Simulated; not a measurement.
# NbN: geometry relaxation (part 1 of 2)

NbN (Fm-3m, 2 atoms in the cell), computed with DFT, PBE, PAW with the program's default frozen-core files, scalar-relativistic, no spin polarisation.

The structure was built on a prototype by a generator; it need not be a known phase. It belongs to a series of runs on one base structure; here: cell relaxed at zero pressure.

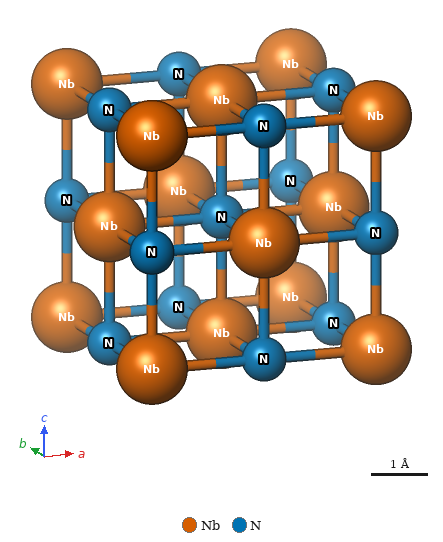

*The starting structure (ball-and-stick view of the cell 4 times as large as that of the calculation, set on its symmetry axes, seen slightly off an axis).*

### The input
```yaml
crystal:
  lattice:
    - [0.0, 2.15443469, 2.15443469]
    - [2.15443469, 0.0, 2.15443469]
    - [2.15443469, 2.15443469, 0.0]
  atoms:
    - { symbol: Nb, position: [0.0, 0.0, 0.0] }
    - { symbol: "N", position: [0.5, 0.5, 0.5] }
kpoints:
  mp_grid: { grid: [16, 16, 16] }
scf:
  occupations: { method: fermi_dirac, width: 0.1 }
hamiltonian:
  xc: pbe
  pseudopotentials: { kind: paw }
output:
  forces: true
  stress: true
relax:
  f_tol: 0.005
  max_steps: 40
  cell: {}
```

Run on 1 thread of Intel Xeon (Sapphire Rapids), 64 GiB of memory available, shared host.

Run as:
```bash
dft run input.yaml --threads 1 --pin off --max-ram 3584MiB --backend cpu --events-out ev --progress --plain --runs-dir out
```

### Log
```
Engine: dft, x86_64-unknown-linux-gnu
Pseudopotentials: kind: paw
Pseudopotential: Nb, paw, valence charge 13, recommended cutoff 420 eV (normal), Nb.paw
Pseudopotential: N, paw, valence charge 5, recommended cutoff 420 eV (normal), N.paw
Functional definition: PBE
  parameter kappa = 0.804
  parameter beta = 0.06672455060314922
  exchange = pbe_x(kappa = kappa, mu = beta*pi^2/3)
  correlation = pbe_c(beta = beta)
Crystal: 2 atoms, lattice volume = 20.000 Å³
Basis set: ecut = 420 eV, 387 PW (Γ), exchange–correlation on 48×48×48 points (8 copies of the dense FFT grid, shifted against one another)
Bands: 13, of which v1, the nominal top of the filled ones, is band 9 counted from 1 (8 counted from 0)
Symmetry: 48 space group operations
Space group: Fm-3m (ITA 225), of the structure as read, at distance tolerance 2.7e-5 Å
k-points: 145 of 4096
Non-local potential: Nb, projectors of the file, l = 0: 3, l = 1: 2, l = 2: 2, l = 3: 1
Non-local potential: N, projectors of the file, l = 0: 2, l = 1: 2, l = 2: 1
PAW form: soft (Blöchl's): semilocal exchange-correlation on the pseudo side does not see the compensation charge
PAW one-centre angular grid: Nb, 590 points (default); XC on 64 Gauss nodes
PAW one-centre angular grid: N, 110 points (default); XC on 64 Gauss nodes
Initial density: superposition of atomic densities (neutral atoms: chi_scale 0, normalization atom), corrected by the library's trained network
Initial wavefunctions: pseudopotential atomic-orbital guess
Functional: x = pbe(κ = 0.804, μ = 0.2195149727645171), c = pbe(β = 0.06672455060314922)
SCF iter   1: F=—  HF=-4938.092431 eV  |F-HF|=—  |Δ(HF+E_count)|=         —  Δρ=2.01e-3  dr2=3.20e-4  ethr=1.77e-3  ⟨swp⟩=5.0  Hψ=22150  notcnv=0  defer=7
automatic band count: the SCF goes on with 17 bands, as 13 were too few: the levels above may hold too much charge
preconditioner: auto → none  [metal: Δε(μ)=0.029 eV  Ē_g=24.971 eV  σ=0.100 eV  W_gap=0.07  n_scr=8 (ndim 8)  ℏωp=33.2 eV  f_vac=0.000  D(μ)=0.96/eV (n_scr^D=14)  sad-step TF]
SCF iter   2: F=—  HF=-4938.092451 eV  |F-HF|=—  |Δ(HF+E_count)|=   2.04e-5  Δρ=1.18e-3  dr2=1.26e-4  ethr=1.78e-6  ⟨swp⟩=2.3  Hψ=4571  notcnv=0  defer=6
SCF iter   3: F=—  HF=-4938.092544 eV  |F-HF|=—  |Δ(HF+E_count)|=   9.28e-5  Δρ=1.22e-4  dr2=2.31e-6  ethr=6.99e-7  ⟨swp⟩=2.5  Hψ=2956  notcnv=0  defer=6
SCF iter   4: F=—  HF=-4938.092542 eV  |F-HF|=—  |Δ(HF+E_count)|=   2.22e-6  Δρ=2.95e-5  dr2=5.33e-8  ethr=1.28e-8  ⟨swp⟩=2.2  Hψ=3442  notcnv=0  defer=6
iter 5 did not close the SCF: its close was put off for the readings that it lacked (scf_convergence_deferred on its scf_iter line)
SCF iter   5: F=-4938.092542 eV  HF=-4938.092542 eV  |F-HF|=2.79e-10  |Δ(HF+E_count)|=   1.15e-7  Δρ=6.04e-6  dr2=2.88e-9  ethr=2.96e-10  ⟨swp⟩=2.5  Hψ=3284  notcnv=0  defer=6
SCF iter   6: F=-4938.092542 eV  HF=-4938.092542 eV  |F-HF|=1.16e-10  |Δ(HF+E_count)|=   1.30e-9  Δρ=1.32e-6  dr2=1.61e-10  ethr=1.60e-11  ⟨swp⟩=1.2  Hψ=6676  notcnv=0
SCF 1 converged in 6 iterations: F = -4938.092542 eV  dr2 = 1.61e-10
  greatest PAW one-centre occupation: 0.998 electrons in one spin orbital (limit 2), on the Nb atom at site 0 (counted from 0), in its partial waves of l = 0
relax step   1: F+E_penalty+E_count = -4938.09254172 eV  Δ(F+E_penalty+E_count) = +0.000e0 eV  max|allowed force component| = 5.226e-30 eV/Å  Δτ_max = 0.0000 Å  P = +28.305 GPa  Ω = 20.000 Å³  (6 SCF iters, dr2 threshold 1.00e-7 eV, accepted)
Crystal: 2 atoms, lattice volume = 21.939 Å³
Basis set: ecut = 420 eV, 411 PW (Γ), exchange–correlation on 48×48×48 points (8 copies of the dense FFT grid, shifted against one another)
Bands: 17, of which v1, the nominal top of the filled ones, is band 9 counted from 1 (8 counted from 0)
Initial density: handed on by an earlier stage of this run
Initial wavefunctions: those handed on with the density
iter 1 solved again at ethr=6.39e-4 eV; its pass at ethr=3.10e-3 eV (dr2=1.15e-1 eV) is discarded
SCF iter   1: F=—  HF=-4938.238709 eV  |F-HF|=—  |Δ(HF+E_count)|=         —  Δρ=2.19e-2  dr2=1.15e-1  ethr=6.39e-4  ⟨swp⟩=1.3  Hψ=16462  notcnv=0
preconditioner: auto → none  [metal: Δε(μ)=0.022 eV  Ē_g=14.533 eV  σ=0.100 eV  W_gap=0.06  n_scr=8 (ndim 8)  ℏωp=25.1 eV  f_vac=0.000  D(μ)=1.09/eV (n_scr^D=14)]
SCF iter   2: F=—  HF=-4938.218580 eV  |F-HF|=—  |Δ(HF+E_count)|=   2.01e-2  Δρ=9.60e-3  dr2=2.50e-2  ethr=6.39e-4  ⟨swp⟩=2.0  Hψ=2865  notcnv=0
SCF iter   3: F=—  HF=-4938.213441 eV  |F-HF|=—  |Δ(HF+E_count)|=   5.14e-3  Δρ=1.06e-3  dr2=1.81e-4  ethr=1.39e-4  ⟨swp⟩=1.1  Hψ=2517  notcnv=0
SCF iter   4: F=—  HF=-4938.213435 eV  |F-HF|=—  |Δ(HF+E_count)|=   5.98e-6  Δρ=1.70e-4  dr2=4.90e-6  ethr=1.00e-6  ⟨swp⟩=2.2  Hψ=3113  notcnv=0
iter 5 did not close the SCF: its close was put off for the readings that it lacked (scf_convergence_deferred on its scf_iter line)
SCF iter   5: F=-4938.213435 eV  HF=-4938.213435 eV  |F-HF|=4.18e-8  |Δ(HF+E_count)|=   5.22e-7  Δρ=1.97e-5  dr2=1.92e-8  ethr=2.72e-8  ⟨swp⟩=2.7  Hψ=3851  notcnv=0
SCF iter   6: F=-4938.213435 eV  HF=-4938.213435 eV  |F-HF|=9.91e-11  |Δ(HF+E_count)|=   4.56e-8  Δρ=1.55e-6  dr2=3.13e-10  ethr=1.07e-10  ⟨swp⟩=1.9  Hψ=6865  notcnv=0
SCF 2 converged in 6 iterations: F = -4938.213435 eV  dr2 = 3.13e-10
relax step   2: F+E_penalty+E_count = -4938.21343521 eV  Δ(F+E_penalty+E_count) = -1.209e-1 eV  max|allowed force component| = 1.841e-29 eV/Å  Δτ_max = 0.0000 Å  P = -4.850 GPa  Ω = 21.939 Å³  energy of the carried Pulay correction = -5.226e-3 eV  (6 SCF iters, dr2 threshold 2.00e-7 eV, accepted)
Crystal: 2 atoms, lattice volume = 21.632 Å³
iter 1 solved again at ethr=1.26e-5 eV; its pass at ethr=3.10e-3 eV (dr2=2.26e-3 eV) is discarded
SCF iter   1: F=—  HF=-4938.219974 eV  |F-HF|=—  |Δ(HF+E_count)|=         —  Δρ=3.05e-3  dr2=2.19e-3  ethr=1.26e-5  ⟨swp⟩=1.0  Hψ=13032  notcnv=0
preconditioner: auto → none  [metal: Δε(μ)=0.009 eV  Ē_g=14.801 eV  σ=0.100 eV  W_gap=0.02  n_scr=8 (ndim 8)  ℏωp=25.2 eV  f_vac=0.000  D(μ)=1.05/eV (n_scr^D=14)]
SCF iter   2: F=—  HF=-4938.219584 eV  |F-HF|=—  |Δ(HF+E_count)|=   3.90e-4  Δρ=1.32e-3  dr2=4.62e-4  ethr=1.22e-5  ⟨swp⟩=1.0  Hψ=2465  notcnv=0
SCF iter   3: F=—  HF=-4938.219488 eV  |F-HF|=—  |Δ(HF+E_count)|=   9.57e-5  Δρ=1.46e-4  dr2=2.90e-6  ethr=2.57e-6  ⟨swp⟩=1.1  Hψ=2526  notcnv=0
SCF iter   4: F=—  HF=-4938.219486 eV  |F-HF|=—  |Δ(HF+E_count)|=   2.17e-6  Δρ=2.47e-5  dr2=9.16e-8  ethr=1.61e-8  ⟨swp⟩=2.5  Hψ=3448  notcnv=0
iter 5 did not close the SCF: its close was put off for the readings that it lacked (scf_convergence_deferred on its scf_iter line)
SCF iter   5: F=-4938.219486 eV  HF=-4938.219486 eV  |F-HF|=6.10e-10  |Δ(HF+E_count)|=   7.36e-9  Δρ=2.65e-6  dr2=3.14e-10  ethr=5.09e-10  ⟨swp⟩=2.8  Hψ=3816  notcnv=0
SCF iter   6: F=-4938.219486 eV  HF=-4938.219486 eV  |F-HF|=9.09e-13  |Δ(HF+E_count)|=  6.46e-10  Δρ=1.75e-7  dr2=2.84e-12  ethr=1.74e-12  ⟨swp⟩=1.0  Hψ=6473  notcnv=0
SCF 3 converged in 6 iterations: F = -4938.219486 eV  dr2 = 2.84e-12
relax step   3: F+E_penalty+E_count = -4938.21948591 eV  Δ(F+E_penalty+E_count) = -6.051e-3 eV  max|allowed force component| = 3.846e-30 eV/Å  Δτ_max = 0.0000 Å  P = -0.589 GPa  Ω = 21.632 Å³  energy of the carried Pulay correction = -4.432e-3 eV  (6 SCF iters, dr2 threshold 2.00e-7 eV, accepted)
Crystal: 2 atoms, lattice volume = 21.590 Å³
iter 1 solved again at ethr=2.43e-7 eV; its pass at ethr=3.10e-3 eV (dr2=4.38e-5 eV) is discarded
SCF iter   1: F=—  HF=-4938.219682 eV  |F-HF|=—  |Δ(HF+E_count)|=         —  Δρ=4.25e-4  dr2=4.23e-5  ethr=2.43e-7  ⟨swp⟩=1.0  Hψ=11862  notcnv=0
preconditioner: auto → none  [metal: Δε(μ)=0.010 eV  Ē_g=14.811 eV  σ=0.100 eV  W_gap=0.03  n_scr=8 (ndim 8)  ℏωp=25.3 eV  f_vac=0.000  D(μ)=1.05/eV (n_scr^D=14)]
SCF iter   2: F=—  HF=-4938.219672 eV  |F-HF|=—  |Δ(HF+E_count)|=   1.04e-5  Δρ=1.84e-4  dr2=8.94e-6  ethr=2.35e-7  ⟨swp⟩=1.0  Hψ=2465  notcnv=0
iter 3 did not close the SCF: its close was put off for the readings that it lacked (scf_convergence_deferred on its scf_iter line)
SCF iter   3: F=-4938.219670 eV  HF=-4938.219670 eV  |F-HF|=1.99e-8  |Δ(HF+E_count)|=   1.85e-6  Δρ=2.04e-5  dr2=5.78e-8  ethr=4.97e-8  ⟨swp⟩=1.1  Hψ=2526  notcnv=0
iter 4 did not close the SCF: its close was put off for the readings that it lacked (scf_convergence_deferred on its scf_iter line)
SCF iter   4: F=-4938.219670 eV  HF=-4938.219670 eV  |F-HF|=4.97e-10  |Δ(HF+E_count)|=   3.05e-9  Δρ=3.44e-6  dr2=1.76e-9  ethr=3.21e-10  ⟨swp⟩=2.4  Hψ=3403  notcnv=0
iter 5 did not close the SCF: its close was put off for the readings that it lacked (scf_convergence_deferred on its scf_iter line)
SCF iter   5: F=-4938.219670 eV  HF=-4938.219670 eV  |F-HF|=1.27e-11  |Δ(HF+E_count)|=  1.62e-10  Δρ=3.70e-7  dr2=5.97e-12  ethr=9.80e-12  ⟨swp⟩=2.8  Hψ=3860  notcnv=0
SCF iter   6: F=-4938.219670 eV  HF=-4938.219670 eV  |F-HF|=9.09e-13  |Δ(HF+E_count)|=  1.18e-11  Δρ=2.37e-8  dr2=5.22e-14  ethr=1.00e-12  ⟨swp⟩=1.0  Hψ=5510  notcnv=0
SCF 4 converged in 6 iterations: F = -4938.219670 eV  dr2 = 5.22e-14
relax step   4: F+E_penalty+E_count = -4938.21966992 eV  Δ(F+E_penalty+E_count) = -1.840e-4 eV  max|allowed force component| = 1.341e-29 eV/Å  Δτ_max = 0.0000 Å  P = +0.015 GPa  Ω = 21.590 Å³  energy of the carried Pulay correction = -4.323e-3 eV  (6 SCF iters, dr2 threshold 2.00e-7 eV, accepted)
Initial wavefunctions: pseudopotential atomic-orbital guess (no wavefunctions were taken with the density)
iter 1 solved again at ethr=1.76e-7 eV; its pass at ethr=3.10e-3 eV (dr2=3.17e-5 eV) is discarded
SCF iter   1: F=—  HF=-4938.225894 eV  |F-HF|=—  |Δ(HF+E_count)|=         —  Δρ=5.16e-4  dr2=1.07e-5  ethr=1.76e-7  ⟨swp⟩=3.0  Hψ=17767  notcnv=0
preconditioner: auto → none  [metal: Δε(μ)=0.010 eV  Ē_g=14.808 eV  σ=0.100 eV  W_gap=0.03  n_scr=8 (ndim 8)  ℏωp=25.3 eV  f_vac=0.000  D(μ)=1.05/eV (n_scr^D=14)]
SCF iter   2: F=—  HF=-4938.225901 eV  |F-HF|=—  |Δ(HF+E_count)|=   7.65e-6  Δρ=2.41e-4  dr2=1.74e-6  ethr=5.93e-8  ⟨swp⟩=2.2  Hψ=3071  notcnv=0
SCF iter   3: F=—  HF=-4938.225907 eV  |F-HF|=—  |Δ(HF+E_count)|=   5.52e-6  Δρ=2.54e-5  dr2=2.51e-8  ethr=9.66e-9  ⟨swp⟩=2.0  Hψ=3181  notcnv=0
SCF iter   4: F=—  HF=-4938.225907 eV  |F-HF|=—  |Δ(HF+E_count)|=   6.35e-8  Δρ=1.99e-6  dr2=6.19e-10  ethr=1.39e-10  ⟨swp⟩=2.1  Hψ=3242  notcnv=0
iter 5 did not close the SCF: its close was put off for the readings that it lacked (scf_convergence_deferred on its scf_iter line)
SCF iter   5: F=-4938.225907 eV  HF=-4938.225907 eV  |F-HF|=9.09e-13  |Δ(HF+E_count)|=  1.44e-10  Δρ=3.79e-7  dr2=1.65e-11  ethr=3.44e-12  ⟨swp⟩=2.0  Hψ=3687  notcnv=0
SCF iter   6: F=-4938.225907 eV  HF=-4938.225907 eV  |F-HF|=1.82e-12  |Δ(HF+E_count)|=  5.46e-12  Δρ=1.96e-8  dr2=8.38e-14  ethr=1.00e-12  ⟨swp⟩=3.7  Hψ=8441  notcnv=0
SCF 5 converged in 6 iterations: F = -4938.225907 eV  dr2 = 8.38e-14
relax step   5: F+E_penalty+E_count = -4938.22590702 eV  Δ(F+E_penalty+E_count) = -6.237e-3 eV  max|allowed force component| = 1.867e-29 eV/Å  Δτ_max = 0.0000 Å  P = +0.421 GPa  Ω = 21.590 Å³  stress off target by 4.21e-1 GPa  SCF on the basis re-selected at this cell (its energy is not comparable with the rows above)  (6 SCF iters)
basis re-selected at this cell: Δ(F+E_penalty+E_count) = -6.237e-3 eV, ΔP = +0.406 GPa vs the last step (what re-selecting the basis moved, of the pressure what is left beyond the Pulay correction that the steps carried, after the strain that the cell walked since its last selection, with what the two solves' SCF thresholds leave and, on support functions, any second-order correction that the steps lacked; it is no measure of the basis error at this ecutwfc). This SCF's stress stands 4.21e-1 GPa from its target on what of the cell is left free (relax.cell.stress_tol is 5.00e-2 GPa) and its largest allowed force component is 1.87e-29 eV/Å (relax.f_tol is 5.00e-3 eV/Å): not within both, so this SCF does not close the relaxation
Crystal: 2 atoms, lattice volume = 21.619 Å³
iter 1 solved again at ethr=1.17e-7 eV; its pass at ethr=3.10e-3 eV (dr2=2.11e-5 eV) is discarded
```

Cost: the run behind this (2 atoms in its input) took 14 s of wall time on one thread of Intel Xeon Platinum 8488C (Sapphire Rapids). The machine was shared with other jobs. The program was a development build.
